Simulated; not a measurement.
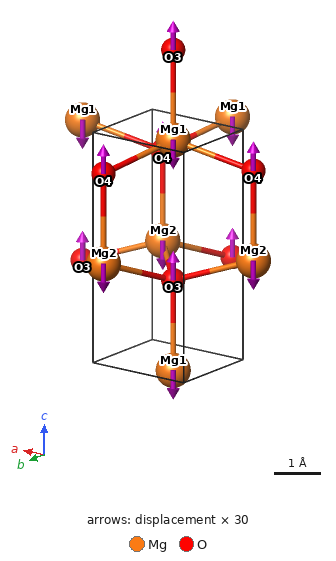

A relaxation of crystalline MgO (built on the wurtzite type). The starting structure is drawn; purple arrows show the displacements (the part carried along by the change of the cell is left out), magnified 30 times.

Style: ball-and-stick. Shown: the cell of the calculation, from a free direction.

Theory: DFT, LDA, plane waves, PAW.

Input
```yaml
crystal:
  lattice:
    - [3.3138559196, 0.0, 0.0]
    - [-1.6569279599, 2.8698834109, 0.0]
    - [0.0, 0.0, 5.1241531402]
  atoms:
    - { symbol: Mg, position: [0.3333333333, 0.6666666667, -0.0083264846] }
    - { symbol: Mg, position: [0.6666666667, 0.3333333333, 0.4916735154] }
    - { symbol: O, position: [0.3333333333, 0.6666666667, 0.3833264846] }
    - { symbol: O, position: [0.6666666667, 0.3333333333, 0.8833264846] }
kpoints:
  mp_grid: { grid: [12, 12, 4] }
hamiltonian:
  xc: lda
scf:
  occupations: { method: fermi_dirac, width: 0.02 }
relax:
  f_tol: 0.005
  cell: {}
output:
  write_density: true
  write_potential: true
  elf: true
  volumetric_format: npy
```

Launched with:
```bash
dft run input.yaml --threads 2 --pin off --max-ram 2211MiB --backend cpu --events-out ev --progress --plain --runs-dir out
```

Question: What did the optimiser do to the structure, and how much energy did it gain?

Answer: The largest moves relative to the cell, 0.022 Å, are those of Mg1, Mg2, O3 and O4. Mg1 goes along −c. By element the largest moves are Mg 0.022 Å, O 0.022 Å. The drawn cell changes as follows: a = b 3.314 → 3.271 Å (−1.3 %), c 5.124 → 4.921 Å (−4.0 %); the volume changes by −6.4 %. Among the contacts that change: Mg1–O4 1.992 → 1.951 Å, Mg1–O3 2.007 → 1.971 Å. The space group stays P6_3mc (No. 186). Over 6 accepted moves (8 points after the start) the energy falls by 17.9 meV per atom. Largest force component: 0.021 eV/Å at the start, 0.00096 eV/Å at the end. Pressure: −7.15 GPa at the start and −0.02 GPa at the end. The SCF was repeated twice at an unchanged geometry on a basis and grid sized afresh for the cell, which shifted the energy by 2.3 meV per atom at most.

The LDA relaxation behind this (4 atoms in its input) took 33 s (wall time) on 2 threads of Arm Neoverse N1, with a peak memory of 0.35 GiB. The host was shared, and the program was a development build.
